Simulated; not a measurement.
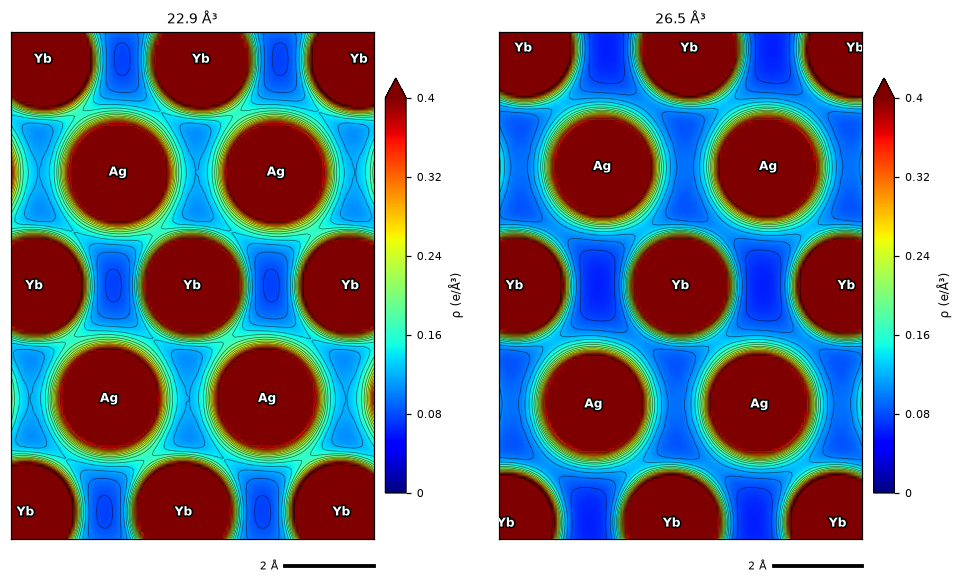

YbAg. The valence pseudo-density of cells scaled evenly to different volumes (given per atom above each panel), on the (11̄0) plane of each (indices in the axes of the cell below), at one length scale and on one colour scale.

A generated structure, not necessarily the stable one; built by placing these elements on a known structure type; computed without spin polarisation; no Hubbard U on the f states and no spin–orbit coupling.

Computed with DFT PBEsol, scalar-relativistic, plane waves, PAW.

In a PAW calculation such maps are meaningful between the atoms, not at the nuclei.

The largest cell:

```
CELL_PARAMETERS angstrom
3.75579 0.04918 0.04918
0.04918 3.75579 0.04918
0.04918 0.04918 3.75579
ATOMIC_POSITIONS crystal
Yb 0.00000 0.00000 0.00000
Ag 0.50000 0.50000 0.50000
```

| volume (Å³/atom) | Yb–Ag contact in the plane (Å) | ρ at its midpoint (e/Å³) | pressure (GPa) | 
| --- | --- | --- | --- |
| 22.87 | 3.070 | 0.166 | 0.1 | 
| 24.63 | 3.147 | ? | ? | 
| 26.48 | 3.224 | 0.129 | −5.6 | 

Estimate the missing row, and compare with the calculation.

Over the known rows ln ρ falls by 1.64 per Å of Yb–Ag distance (the line through the two), which gives 0.146 e/Å³ at 3.147 Å; the calculation gives 0.146 e/Å³. For the pressure, a straight line in volume between the neighbouring rows gives −2.7 GPa; the calculation gives −3.3, lower because pressure rises ever faster on compression.

Run times: 3 timed runs behind this (PBEsol single point; inputs of 2 atoms) needed 7.8 to 12 s of wall time each, on 2 threads of Arm Neoverse V1. Launch command: `dft run input.yaml --threads 2 --pin off --max-ram 5120MiB --backend cpu --events-out ev --progress --plain --runs-dir out`. The hosts were shared, and the program was a development build.
